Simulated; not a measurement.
**Geometry relaxation of GdCo2Si2 (part 3 of 3)**

GdCo2Si2 (I4/mmm, 5 atoms in the cell); DFT PBE, scalar-relativistic, plane waves, PAW, spin-polarised; cutoff 420 eV, 8×8×8 k-mesh, Gaussian smearing of 0.1 eV, collinear spins. The structure was built on a prototype by a generator; it need not be a known phase. It belongs to a series of runs on one base structure; here: La -> Gd on all its sites, cell and atoms relaxed.

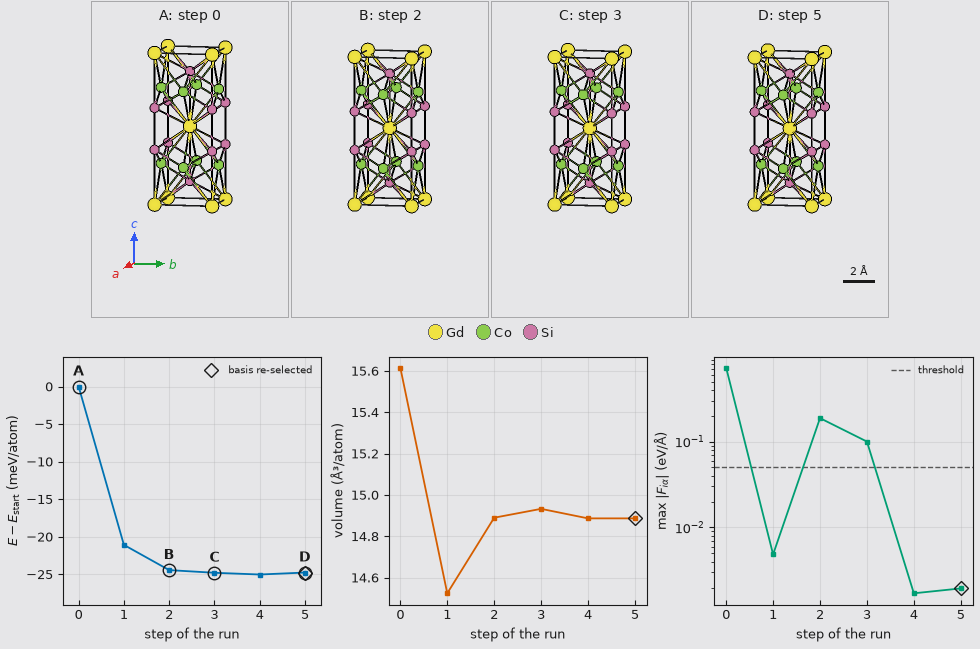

Frames of the relaxation (ball-and-stick view of the cell 2 times as large as that of the calculation, set on its symmetry axes, seen slightly off an axis) above the curves, on which the letters mark them (the first geometry is step 0 here and step 1 in the log).

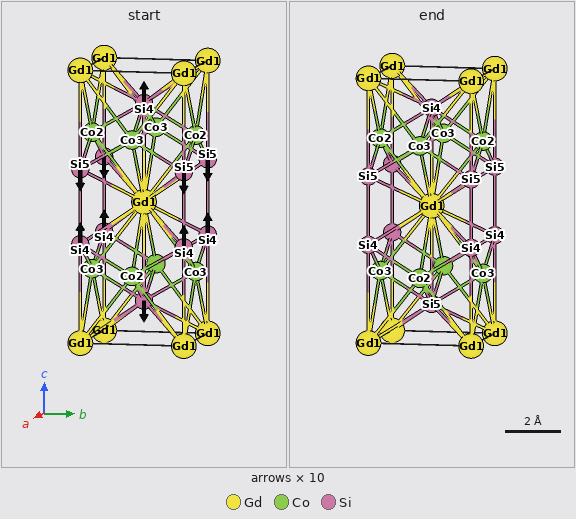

Before (left) and after (right) the relaxation, at one scale (ball-and-stick view of the cell 2 times as large as that of the calculation, set on its symmetry axes, seen slightly off an axis). The black arrows give the displacements (without the part carried along by the change of the cell), magnified 10 times. The energy falls by 25.0 meV per atom in 4 geometry steps. The largest force component goes from 0.72 to 0.002 eV/Å. Pressure: −4.05 GPa at the start and −0.03 GPa at the end. The largest moves relative to the cell, 0.083 Å, are those of Si4 and Si5. Co and Gd stay in place. The drawn cell changes as follows: a = b 3.923 → 3.888 Å (−0.9 %), c 10.147 → 9.847 Å (−3.0 %); the volume changes by −4.7 %. Distances before and after: Si4–Si5 2.796 → 2.547 Å, Gd1–Si4 3.106 → 3.030 Å, Gd1–Co2 3.207 → 3.137 Å, Co2–Si4 2.268 → 2.278 Å. The space group stays I4/mmm (No. 139). A last SCF at the same geometry on a re-selected plane-wave basis shifts the energy by +0.3 meV per atom. (Atoms are counted from 1 in the order of the input.)

```
basis re-selected at this cell: Δ(F+E_penalty+E_count) = +1.305e-3 eV, ΔP = -0.018 GPa vs the last step (what re-selecting the basis moved, of the pressure what is left beyond the Pulay correction that the steps carried, after the strain that the cell walked since its last selection, with what the two solves' SCF thresholds leave and, on support functions, any second-order correction that the steps lacked; it is no measure of the basis error at this ecutwfc). This SCF's stress stands 4.53e-2 GPa from its target on what of the cell is left free (relax.cell.stress_tol is 5.00e-1 GPa) and its largest allowed force component is 1.95e-3 eV/Å (relax.f_tol is 5.00e-2 eV/Å): within both
SCF converged after 10 iterations
Magnetization: 7.0788 μB (33.5394 up, 26.4606 down)
Absolute magnetization: 7.1624 μB (∫|ρ↑−ρ↓|, with the PAW one-centre terms)
Spin contamination: 0.0535 ħ² per cell (⟨S²⟩ above its minimum at these occupations)
Per-site moments (μB) at R_I (Å): [(6.96016314929492, 1.2499169229810763), (0.019897997710732383, 0.9398270959238707), (0.0198979977107327, 0.9398270959238707), (-0.008983625678747198, 0.9398270959238707), (-0.008983625678747467, 0.9398270959238707)]
Free energy (F): -20860.185295 eV
Harris-Foulkes:  -20860.185295 eV  (|F-HF|=9.82e-10)
Internal energy: -20860.171520 eV  (E = F + TS)
E sigma→0 (E₀):  -20860.178408 eV
Entropy (-TS):   -0.013775 eV (-2.755 meV/atom)
Fermi energy:    14.773619 eV
--- Per-component energies (eV) ---
  E_band       = -522.231562
  E_kinetic    = 1404.766349
  E_local      = -9524.854337  (includes V_loc(G=0)·N_el)
  E_nonlocal   = 1245.883240
  E_hartree    = 4102.198385
  E_xc         = -667.856909
  E_vxc        = -765.111886  (∫ρ·V_xc dr)
  E_paw        = -10505.273817  (= ΣΔE_a)
  E_vpaw       = -1087.315312  (= ΣTr[D̂ρ^β])
  E_aug_tail   = 0.000212  (compensation charges beyond the density's cutoff)
  E_ewald      = -6915.034644
  E_smearing   = -0.013775  (= −TS)
  E_closure    = -0.000000  (closes the sum)
  Σ components = -20860.185295   (vs F -20860.185295, Δ=0.00e0)
--- Forces (eV/Å), atoms counted from 1 ---
  atom   1  Gd     0.00000000     0.00000000    -0.00000000
  atom   2  Co     0.00000000     0.00000000    -0.00000000
  atom   3  Co    -0.00000000     0.00000000     0.00000000
  atom   4  Si     0.00000000     0.00000000     0.00195296
  atom   5  Si    -0.00000000     0.00000000    -0.00195296
  max |Σ_I F_I| component: 3.99e-17 eV/Å
--- Stress (GPa, compression-positive) ---
       -0.045270       0.000000       0.000000
        0.000000      -0.045270       0.000000
        0.000000      -0.000000      -0.005048
  P = ⅓ Tr σ = -0.0319 GPa (-0.319 kbar)
--- Band table (eV; the first three rows and the last of 118) ---
  k-point 0 ↑: bands = ["-80.0836", "-80.0736", "-43.4600", "-43.4600", "-43.4038", "-43.4038", "-43.2727", "-43.2609", "-29.7347", "-7.1827", "-7.1499", "-7.1499", "3.8498", "8.0384", "9.0471", "10.6119", "10.6119", "10.6562", "10.7086", "10.7086", "10.7089", "10.7784", "11.7708", "11.7708", "11.8777", "12.2208", "12.7572", "12.7572", "13.5607", "13.6107", "13.8247", "13.9423", "13.9423", "14.1282", "14.6018", "17.3149", "17.3149", "17.8338", "19.2959", "19.6078", "20.1348"]
  k-point 1 ↑: bands = ["-80.0828", "-80.0743", "-43.4609", "-43.4510", "-43.4130", "-43.4030", "-43.2718", "-43.2618", "-29.7322", "-7.1867", "-7.1779", "-7.1749", "4.1740", "7.9754", "9.3140", "10.5670", "10.6359", "10.6466", "10.6888", "10.7115", "10.7194", "10.7696", "11.3262", "11.7785", "12.0332", "12.0656", "12.1564", "13.1145", "13.4600", "13.6301", "13.7462", "13.7971", "13.8526", "14.1202", "14.8562", "15.6524", "17.8379", "18.7754", "19.1168", "19.6454", "20.1048"]
  k-point 2 ↑: bands = ["-80.0810", "-80.0761", "-43.4633", "-43.4352", "-43.4293", "-43.4012", "-43.2697", "-43.2638", "-29.7260", "-7.2633", "-7.2449", "-7.1569", "4.9727", "7.9004", "9.5226", "10.5034", "10.5777", "10.6657", "10.6764", "10.7165", "10.7573", "10.7683", "10.9479", "10.9826", "11.8768", "12.2455", "12.3016", "13.2209", "13.2384", "13.3341", "13.5469", "13.6575", "13.6823", "14.1477", "15.0102", "15.0318", "18.9142", "18.9798", "19.3167", "19.5357", "19.7282"]
  k-point 58 ↓: bands = ["-80.0556", "-80.0458", "-43.4293", "-43.4293", "-43.3731", "-43.3731", "-43.2535", "-43.2417", "-26.6787", "-5.0460", "-4.9231", "-4.9231", "5.4057", "5.4415", "10.2996", "11.5594", "11.5594", "11.9485", "12.2497", "12.5310", "12.6240", "12.6240", "13.9811", "14.4539", "14.4539", "14.6540", "14.9581", "15.7159", "15.7944", "15.7944", "15.8630", "15.8741", "15.9263", "16.1904", "16.1904", "18.2709", "18.2709", "18.4597", "18.7891", "19.2828", "20.3035"]
--- Relaxed structure (5 steps of the walk, 5 accepted, 1 SCFs on fresh bases) ---
  F+E_penalty+E_count = -20860.18529538 eV   max|allowed force component| = 1.953e-3 eV/Å   (the final SCF, on the basis selected at the relaxed cell)
  cell:  # Å, volume = 74.4340 Å³
    - [-1.9441227128189438, 1.9441227128189438, 4.923388497184079]
    - [1.9441227128189438, -1.9441227128189438, 4.923388497184079]
    - [1.9441227128189438, 1.9441227128189438, -4.923388497184079]
  atoms:
    - { symbol: Gd, position: [-8.205726557858326e-19, -8.205726557858325e-19, 1.4605979949920804e-34] }
    - { symbol: Co, position: [0.75, 0.25000000000000006, 0.5] }
    - { symbol: Co, position: [0.25000000000000006, 0.75, 0.5] }
    - { symbol: Si, position: [0.3706489088216979, 0.3706489088216979, -1.0317583315557642e-34] }
    - { symbol: Si, position: [0.6293510911783022, 0.6293510911783022, -1.1471537406384154e-34] }
--- Löwdin populations: 5 sites ---
  site symbol       q [e]    m [muB]
     0     Gd     17.8801     7.0832
     1     Co     16.5567     0.0171
     2     Co     16.5567     0.0171
     3     Si      4.2485    -0.0166
     4     Si      4.2485    -0.0166
  spilling = 0.008492 (of n_electrons = 60.000000)
--- Occupation matrices: 1 shell (Löwdin-built; ε = 2.00e-2, provisional) ---
  Gd0 f_4F: site group D4h (4/mmm)
  Gd0 f_4F up     Tr n = 6.9899  λ = 0.998 0.998 0.998 0.999 0.999 0.999 0.999  [7× z3 0.14 Eu(0.57)]
  Gd0 f_4F dn     Tr n = 0.1217  λ = 0.011 0.011 0.012 0.014 0.024 0.024 0.025  [7× z3 0.14 Eu(0.57)]
  Tr n, λ and their labels are of the run-group-symmetrised matrices; stabiliser: 16 of 32 elements of G0×{1,Θ} (closed), max defect 4.1e-15 at τ = 4.2e-3
```

**Trajectory as extended XYZ (Å, eV, eV/Å), 6 frames, from step=1 to step=6**
```
5
Lattice="-1.9614 1.9614 5.0737 1.9614 -1.9614 5.0737 1.9614 1.9614 -5.0737" Properties=species:S:1:pos:R:3:forces:R:3 step=1 energy=-20860.06148 pressure_GPa=-4.05
Gd    0.0000    0.0000    0.0000    0.0000   0.0000   0.0000
Co    0.0000    1.9614    2.5368    0.0000   0.0000   0.0000
Co    1.9614    0.0000    2.5368    0.0000   0.0000   0.0000
Si    0.0000    0.0000    3.6756    0.0000   0.0000   0.7228
Si    0.0000    0.0000    6.4718    0.0000   0.0000  -0.7228
5
Lattice="-1.9316 1.9316 4.8659 1.9316 -1.9316 4.8659 1.9316 1.9316 -4.8659" Properties=species:S:1:pos:R:3:forces:R:3 step=2 energy=-20860.16688 pressure_GPa=3.64
Gd    0.0000    0.0000    0.0000    0.0000   0.0000   0.0000
Co    0.0000    1.9316    2.4329    0.0000   0.0000   0.0000
Co    1.9316    0.0000    2.4329    0.0000   0.0000   0.0000
Si    0.0000    0.0000    3.6156    0.0000   0.0000  -0.0049
Si    0.0000    0.0000    6.1162    0.0000   0.0000   0.0049
5
Lattice="-1.9407 1.9407 4.9418 1.9407 -1.9407 4.9418 1.9407 1.9407 -4.9418" Properties=species:S:1:pos:R:3:forces:R:3 step=3 energy=-20860.18367 pressure_GPa=0.30
Gd    0.0000    0.0000    0.0000    0.0000   0.0000   0.0000
Co    0.0000    1.9407    2.4709    0.0000   0.0000   0.0000
Co    1.9407    0.0000    2.4709    0.0000   0.0000   0.0000
Si    0.0000    0.0000    3.6505    0.0000   0.0000   0.1874
Si    0.0000    0.0000    6.2331    0.0000   0.0000  -0.1874
5
Lattice="-1.9447 1.9447 4.9359 1.9447 -1.9447 4.9359 1.9447 1.9447 -4.9359" Properties=species:S:1:pos:R:3:forces:R:3 step=4 energy=-20860.18545 pressure_GPa=-0.58
Gd    0.0000    0.0000    0.0000    0.0000   0.0000   0.0000
Co    0.0000    1.9447    2.4680    0.0000   0.0000   0.0000
Co    1.9447    0.0000    2.4680    0.0000   0.0000   0.0000
Si    0.0000    0.0000    3.6644    0.0000   0.0000  -0.1000
Si    0.0000    0.0000    6.2074    0.0000   0.0000   0.1000
5
Lattice="-1.9441 1.9441 4.9234 1.9441 -1.9441 4.9234 1.9441 1.9441 -4.9234" Properties=species:S:1:pos:R:3:forces:R:3 step=5 energy=-20860.18660 pressure_GPa=-0.01
Gd    0.0000    0.0000    0.0000    0.0000   0.0000   0.0000
Co    0.0000    1.9441    2.4617    0.0000   0.0000   0.0000
Co    1.9441    0.0000    2.4617    0.0000   0.0000   0.0000
Si    0.0000    0.0000    3.6497    0.0000   0.0000   0.0017
Si    0.0000    0.0000    6.1971    0.0000   0.0000  -0.0017
5
Lattice="-1.9441 1.9441 4.9234 1.9441 -1.9441 4.9234 1.9441 1.9441 -4.9234" Properties=species:S:1:pos:R:3:forces:R:3 step=6 energy=-20860.18529 pressure_GPa=-0.03
Gd    0.0000    0.0000    0.0000    0.0000   0.0000   0.0000
Co    0.0000    1.9441    2.4617    0.0000   0.0000   0.0000
Co    1.9441    0.0000    2.4617    0.0000   0.0000   0.0000
Si    0.0000    0.0000    3.6497    0.0000   0.0000   0.0020
Si    0.0000    0.0000    6.1971    0.0000   0.0000  -0.0020
```

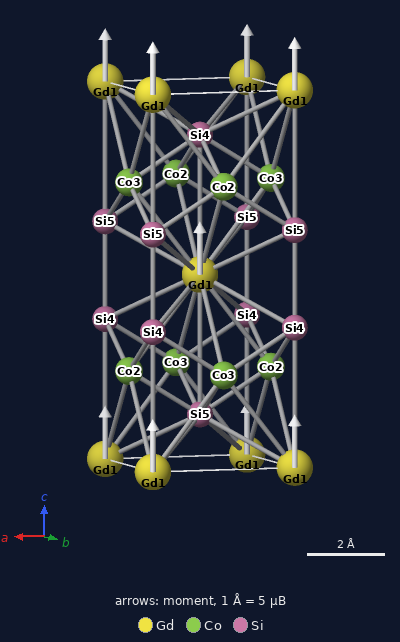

Magnetic moments of the sites as white arrows (ball-and-stick view of the cell 2 times as large as that of the calculation, set on its symmetry axes, seen at an oblique angle; atoms are numbered from 1 in the order of the input); small moments hardly show. The run is collinear, so the axis drawn is arbitrary. Site moments: Gd1 (6.96 μB). They are counted near the atoms and needn't add up to the moment of the cell.

The run was set up as follows.

**Input**
```yaml
crystal:
  lattice:
    - [-1.9614026598, 1.9614026598, 5.0736961718]
    - [1.9614026598, -1.9614026598, 5.0736961718]
    - [1.9614026598, 1.9614026598, -5.0736961718]
  atoms:
    - { symbol: Gd, position: [0.0, 0.0, 0.0], spin: 7.67 }
    - { symbol: Co, position: [0.75, 0.25, 0.5] }
    - { symbol: Co, position: [0.25, 0.75, 0.5] }
    - { symbol: Si, position: [0.3622214847, 0.3622214847, 0.0] }
    - { symbol: Si, position: [0.6377785153, 0.6377785153, 0.0] }
basis:
  ecutwfc: 420
kpoints:
  mp_grid: { grid: [8, 8, 8] }
hamiltonian:
  xc: pbe
scf:
  occupations: { method: gaussian, width: 0.1 }
output:
  forces: true
  stress: true
  eigenvalues: true
  populations: true
  hubbard: { sites: [{ species: Gd, l: f }] }
magnetization:
  spin_polarized: true
relax:
  adjacent_minimum: "off"
  f_tol: 0.05
  max_steps: 50
  cell: { stress_tol: 0.5 }
```

Launched with:
```bash
dft run input.yaml --threads 8 --pin off --max-ram 14336MiB --backend cpu --events-out ev --progress --plain --runs-dir out
```

**Summary**

| quantity | value |
| --- | --- |
| outcome | converged |
| space group (tolerance 0.01 Å) | I4/mmm (139) |
| electrons treated | 60 |
| free energy | −20860.1853 eV |
| Fermi energy | 14.774 eV |
| gap on the k-point mesh | none (metallic) |
| net moment of the cell | 7.08 μB |
| integrated absolute moment | 7.16 μB |
| pressure | −0.03 GPa |
| final volume | 74.43 Å³ |
| largest force (length of the vector) at the end | 0.002 eV/Å |
| final cell | a = 5.639 Å, b = 5.639 Å, c = 5.639 Å, α = 139.67°, β = 139.67°, γ = 58.36° |
| hardware | 8 threads of Arm Neoverse V2, 24 GiB of memory available, shared host |
| wall time | 25 s (CPU time 3 min) |
| peak memory | 0.72 GiB |

**Remarks**

The electronic state found may not be the lowest one.
